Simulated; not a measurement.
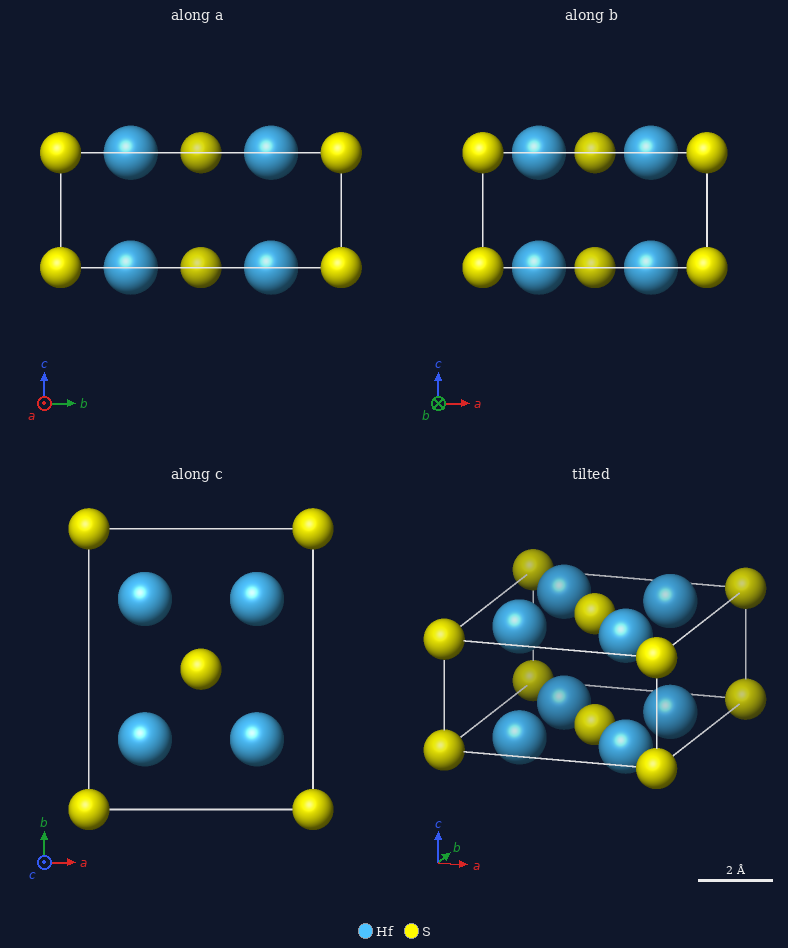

The crystal in a spheres-only representation, seen along the a axis, along the b axis, along the c axis and slightly off an axis. The conventional unit cell is drawn as a box.

Lattice parameters: a = 6.135 Å, b = 7.686 Å, c = 3.146 Å, α = 90.00°, β = 90.00°, γ = 90.00°. Put a along x and b in the xy plane.

### Put the structure into a POSCAR file.

```
Hf S
1.0
     6.135    0.000    0.000
     0.000    7.686    0.000
     0.000    0.000    3.146
Hf S
4 2
Direct
  0.2500 0.7500 0.0000
  0.2500 0.2500 0.0000
  0.7500 0.2500 0.0000
  0.7500 0.7500 0.0000
  0.5000 0.5000 0.0000
  0.0000 0.0000 0.0000
```

The model was built from a random cell made by a generator, so it need not be a real form of the compound. The structure drawn was relaxed with the program, DFT PBE, scalar-relativistic, plane waves, PAW.

The PBE cell relaxation behind this (3 atoms in its input) took 3.2 min of wall time on one thread of Intel Xeon Platinum 8259CL (Skylake/Cascade Lake), with a peak memory of 0.77 GiB. The host was shared, so the time is rough. The program was a development build.
